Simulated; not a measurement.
Convergence test: the k-point mesh is varied and all else is held.
System: Hg (R-3m, 1 atom in the cell).
Method: DFT, LDA (PW92), plane waves (420 eV) with PAW, scalar-relativistic; Fermi–Dirac smearing of 0.1 eV.
ΔE is the free energy less its value at the densest setting, 17×17×17.
Dashed lines or grey bands mark the tolerance: 1 meV/atom and 0.1 GPa.
On logarithmic panels, open markers lie below the reference value and filled ones above.
Values: 2×2×2, 3×3×3, 4×4×4, 6×6×6, 7×7×7, 9×9×9, 12×12×12 and 17×17×17.

Q: How do the results converge (to 1 meV/atom and 0.1 GPa)?

A: The free energy at the last setting but one, 12×12×12, is still more than 1 meV/atom from the densest setting's value, so the scan doesn't show it converged. It is off by 1900 meV/atom at 2×2×2, 13 meV/atom at 6×6×6 and 2.4 meV/atom at 12×12×12. The pressure at the last setting but one, 12×12×12, is still more than 0.1 GPa from the densest setting's value, so the scan doesn't show it converged. The closer agreement at 9×9×9 is by chance. It is off by 9.9 GPa at 2×2×2, 0.22 GPa at 6×6×6 and 0.15 GPa at 12×12×12.

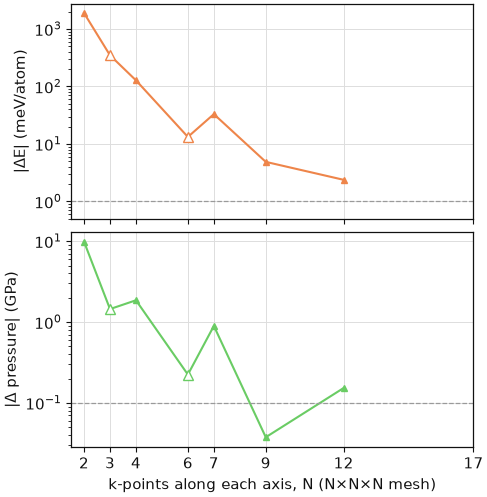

Run times: 8 timed runs behind this needed 0.27 to 3.8 s of wall time each (median 0.42 s), on 2 threads of Arm Neoverse V2. Launch command: `dft run input.yaml --threads 2 --pin off --max-ram 5120MiB --backend cpu --events-out ev --progress --plain --runs-dir out`. The hosts were shared, and the program was a development build.
